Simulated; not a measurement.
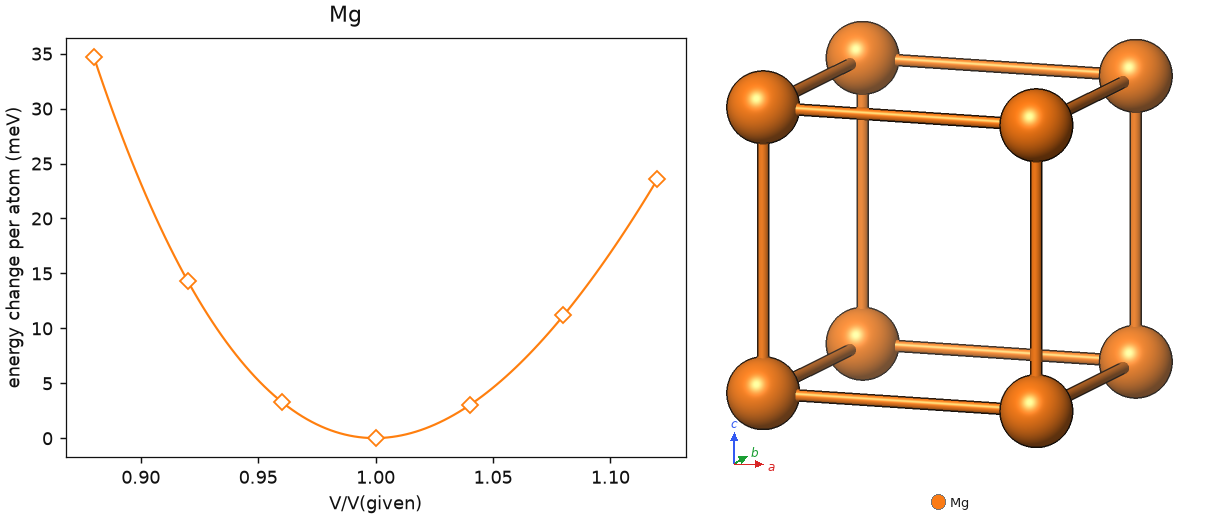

The figure shows the energy change per atom against V/V(given) for Mg, space group Pm-3m (No. 221). The conventional cell is drawn beside the plot.

The given structure:
```
CELL_PARAMETERS angstrom
3.02056 0.00000 0.00000
0.00000 3.02056 0.00000
0.00000 0.00000 3.02056
ATOMIC_POSITIONS crystal
Mg 0.00000 0.00000 0.00000
```

Computed with an electronic-structure code: plane-wave DFT, scalar-relativistic PAW made under PBE with cores redone for the functional, no dispersion; the given relaxed cell is scaled uniformly, energy at zero smearing counts from the unscaled cell, pressure at the given Fermi-Dirac smearing is positive in compression. Level: PBE, no spin polarisation.

- wave cutoff: 420 eV
- smearing width: 0.1 eV
- k mesh: 17×17×17

V(given) is 27.56 Å³/atom.

From this curve and the settings, what does the calculation give for the pressure at the same points?

The pressure falls from 3.78 GPa at V/V(given) 0.88 to −2.03 GPa at 1.12, and changes sign near 1.00.

```csv
V/V(given),pressure (GPa)
0.88,3.78
0.92,2.27
0.96,1.04
1.00,0.03
1.04,-0.80
1.08,-1.47
1.12,-2.03
```

Cost: 7 timed runs behind this (PBE equation of state) needed 2.8 to 4 s of wall time each (median 3.4 s), on one thread (processor not recorded). The program was a development build.
